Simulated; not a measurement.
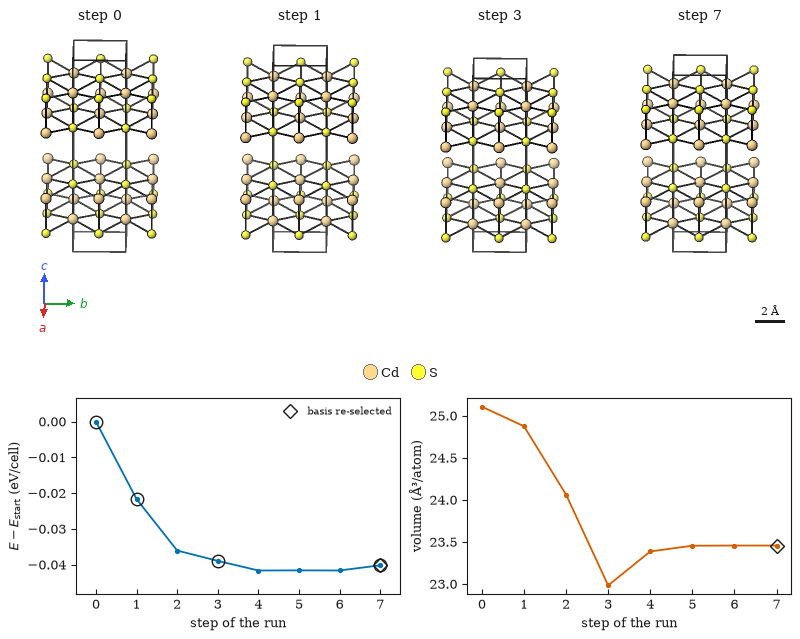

Frames of a relaxation of crystalline CdS (built on the HgF-139 type type), marked on the history of the run. Style: ball-and-stick. Shown: the conventional cell (2 times the calculation's cell), from a free direction. Lengths and directions refer to the drawn axes.

These are results of an electronic-structure code, DFT, r2SCAN+rVV10, plane waves, PAW, not measurements. Set-up: plane-wave cutoff 500 eV; k-point mesh 8 × 8 × 8; occupations fermi dirac; smearing width 0.03 eV; no spin polarisation; cell and atoms relaxed; force threshold 0.01 eV/Å; at most 120 steps.

**Describe the path.**

After 6 accepted moves (7 points after the start) the energy has fallen by 40.2 meV per cell of the calculation. Largest force component: 0.16 eV/Å at the start, 0.00016 eV/Å at the end. The pressure goes from 0.92 to −0.01 GPa. At 1 point the geometry stayed and the basis and grid were re-selected for the new cell (energy shift of 1.4 meV per cell of the calculation at most each time). The largest moves relative to the cell, 0.12 Å, are those of Cd atoms. Largest moves by element: Cd 0.12 Å, S 0.11 Å. Cell: a = b 3.717 → 3.738 Å (+0.6 %), c 14.539 → 13.429 Å (−7.6 %). Volume −6.6 %. Near-neighbour distances that change, for instance: Cd–S 2.649 → 2.671 Å. The space group stays I4/mmm (No. 139). The run took 2.7 min on 2 threads of Arm Neoverse V2, with other jobs on the host, peak memory 0.94 GiB. From step 0 to 1: Cd atoms move most (0.07 Å), volume −0.9 %, energy −21.6 meV per cell of the calculation. From step 1 to 3: S atoms move most (0.08 Å), volume −7.6 %, energy −17.3 meV per cell of the calculation. From step 3 to 7: S atoms move most (0.03 Å), volume +2.1 %, energy −1.2 meV per cell of the calculation.

| step | E − E(0), meV/atom | largest force component, eV/Å | pressure, GPa | volume, Å³/atom | note |
| --- | --- | --- | --- | --- | --- |
| 0 | 0.00 | 0.1559 | 0.92 | 25.108 |  |
| 1 | -5.41 | 0.0617 | -1.00 | 24.876 |  |
| 2 | -9.01 | 0.0695 | -0.67 | 24.063 |  |
| 3 | -9.73 | 0.0307 | 0.25 | 22.984 |  |
| 4 | -10.40 | 0.0063 | 0.04 | 23.387 |  |
| 5 | -10.39 | 0.0104 | 0.00 | 23.456 |  |
| 6 | -10.40 | 0.0001 | 0.00 | 23.457 |  |
| 7 | -10.04 | 0.0002 | -0.01 | 23.457 | same geometry, new basis |
